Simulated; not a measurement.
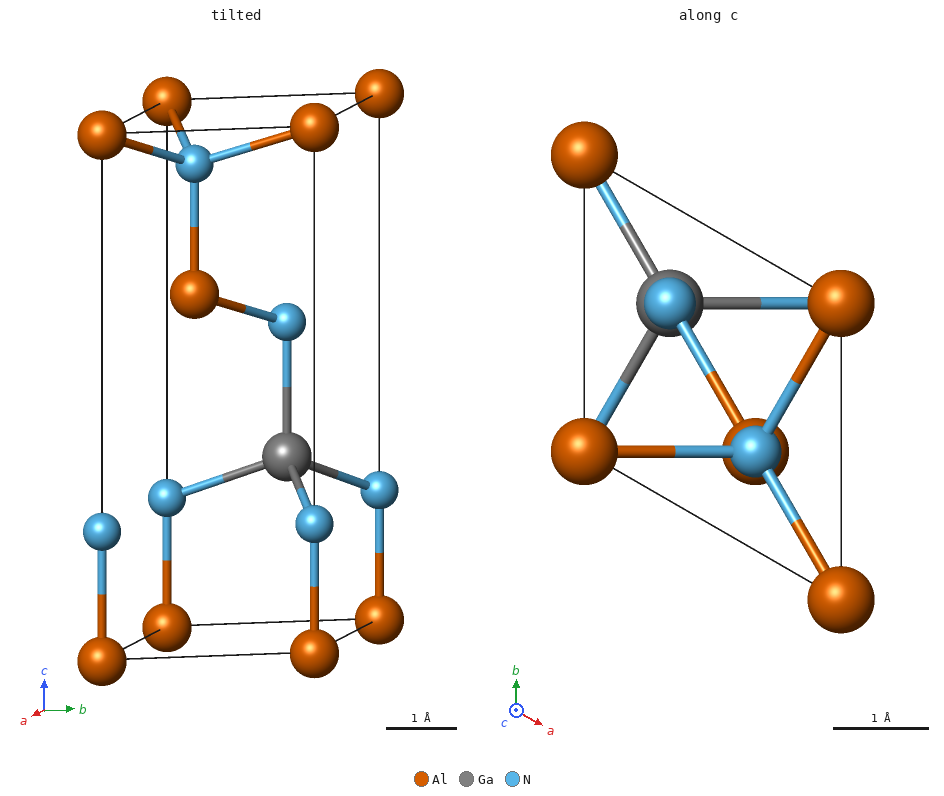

Drawn in the ball-and-stick manner and seen slightly off an axis and along the c axis. The conventional unit cell is outlined; an atom on or near a face, edge or corner is repeated at each equivalent position.

Al2GaN3, space group P3m1 (No. 156), a = 3.120 Å, b = 3.120 Å, c = 7.644 Å, α = 90.00°, β = 90.00°, γ = 120.00°. Origin of the cell: a structure type filled with these elements by a generator (whether the compound takes this form wasn't checked). Earlier steps of the study, as a rule a relaxation of our own, may have changed the cell and positions, so they can lie some per cent off the listed ones. An electronic-structure calculation with the program was run on it.

This one geometry was computed with an electronic-structure code (DFT, plane waves, PAW) at five levels of theory: HSE06, PBE with spin-orbit coupling, PBE0, PBE and r2SCAN. It was relaxed beforehand with r2SCAN.

> Which level gives the highest pressure at this volume, and what does that say about its equilibrium volume?

Highest: PBE with spin-orbit coupling (5.2 GPa) and PBE (5.2 GPa), which points to the largest equilibrium volume. Lowest, with the smallest volume: HSE06 (-0.4 GPa) and PBE0 (-0.5 GPa). Levels within 0.5 GPa of each other can't be told apart.

> How does the band gap change with the level of theory?

PBE with spin-orbit coupling: a gap of 3.00 eV, direct; PBE: a gap of 3.01 eV, direct; r2SCAN: a gap of 3.54 eV, direct; HSE06: a gap of 4.25 eV, indirect; PBE0: a gap of 4.98 eV, indirect.

> Collect the results in a table.

| level | cutoff (eV) | k-mesh of the run's cell | gap (eV) | pressure (GPa) |
| --- | --- | --- | --- | --- |
| HSE06 | 420 | 6×6×2 | 4.25 | -0.4 |
| PBE with spin-orbit coupling | 420 | 12×12×4 | 3.00 | 5.2 |
| PBE0 | 420 | 6×6×2 | 4.98 | -0.5 |
| PBE | 420 | 12×12×4 | 3.01 | 5.2 |
| r2SCAN | 500 | 12×12×4 | 3.54 | 0.0 |

Gaps are taken on the k-mesh, the band path or extra points of each run.

Run times: 5 timed runs behind this (inputs of 6 atoms) needed 5.7 to 42 s of wall time each (median 25 s), on 4 threads of Arm Neoverse V1. Among them: PBE band structure, 5.7 s; r2SCAN single point, 7.8 s; HSE06 single point, 40 s; PBE0 single point, 42 s. Launch command: `dft run input.yaml --threads 4 --pin off --max-ram 6451MiB --backend cpu --events-out ev --progress --plain --runs-dir out`. This isn't a like-for-like benchmark. The hosts were shared with other jobs. The program was a development build.
